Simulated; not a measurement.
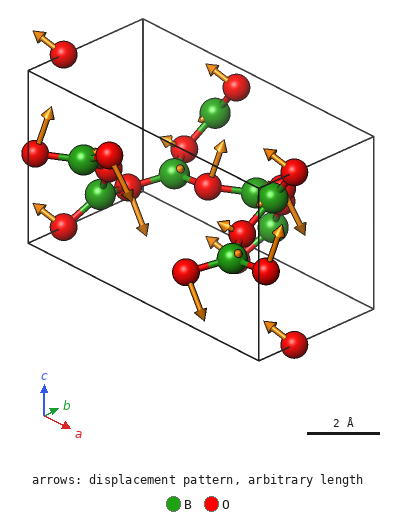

The lowest optical mode of crystalline B2O3 (a generated structure), space group C2 (No. 5), at the zone centre. Displacements are drawn as orange arrows; their common scale and sign are arbitrary. A ball-and-stick model of the conventional cell (2 times the calculation's cell), seen slightly off an axis. Lengths and directions refer to the drawn axes.

The calculation used DFT PBE, scalar-relativistic, plane waves, PAW.

Input file:
```yaml
crystal:
  lattice:
    - [3.7985351625, -4.1646095708, 0.0226595188]
    - [3.7985351625, 4.1646095708, 0.0226595188]
    - [-1.879228686, 0.0, 4.5722681883]
  atoms:
    - { symbol: B, position: [0.6965307829, 0.9478246861, 0.4343850391] }
    - { symbol: B, position: [0.0521753139, 0.3034692171, 0.5656149609] }
    - { symbol: B, position: [0.749611564, 0.5018691986, 0.2547834807] }
    - { symbol: B, position: [0.4981308014, 0.250388436, 0.7452165193] }
    - { symbol: O, position: [0.938163669, 0.061836331, 0.5] }
    - { symbol: O, position: [0.6295159634, 0.7026361249, 0.2749155546] }
    - { symbol: O, position: [0.5102992349, 0.0683291235, 0.5077498336] }
    - { symbol: O, position: [0.9316708765, 0.4897007651, 0.4922501664] }
    - { symbol: O, position: [0.2973638751, 0.3704840366, 0.7250844454] }
    - { symbol: O, position: [0.6908319188, 0.3091680812, 0.0] }
basis:
  ecutwfc: 420
kpoints:
  mp_grid: { grid: [4, 4, 6] }
hamiltonian:
  xc: pbe
scf:
  occupations: { method: fixed }
output:
  eigenvalues: true
phonons:
  method: dfpt
  dielectric: true
  rigid_motions: translations
  eigenvectors: true
  qmesh: [1, 1, 2]
  temperatures: { t_max: 1000, t_step: 100 }
  qpath:
    path:
      - [[0.0, 0.0, 0.0], [0.0, 0.0, 0.5], [-0.39830267, 0.39830267, 0.5]]
      - [[-0.60169733, -0.39830267, 0.5], [-0.5, -0.5, 0.5], [0.0, 0.0, 0.0], [-0.5, 0.5, 0.0]]
      - [[-0.5, 0.0, 0.5], [0.0, 0.0, 0.0], [-0.5, 0.0, 0.0]]
    npoints: 8
```

Run as
```bash
dft run input.yaml --threads 4 --pin off --max-ram 8192MiB --backend cpu --events-out ev --progress --plain --runs-dir out
```

Frequencies are those without the non-analytic (LO–TO) term.

Is the structure stable against all modes at this point?

Yes: this softest mode has a real frequency, and so have all others here. That speaks for this wave vector alone: the rest of the zone isn't judged here. This is the B mode at 114 cm⁻¹, the lowest optical level, infrared- and Raman-active by symmetry. Atoms of one kind move against one another, with no net shift of any sublattice; it mainly bends the B–O bonds; the kinetic energy is shared as O 97 %, B 3 %. Its infrared intensity is 0.021 (D/Å)²/amu.

Timing: the PBE phonon run behind this needed 5.2 min on 4 threads of Arm Neoverse V1, with a peak memory of 1.3 GiB. The host was shared with other jobs. The program was a development build.
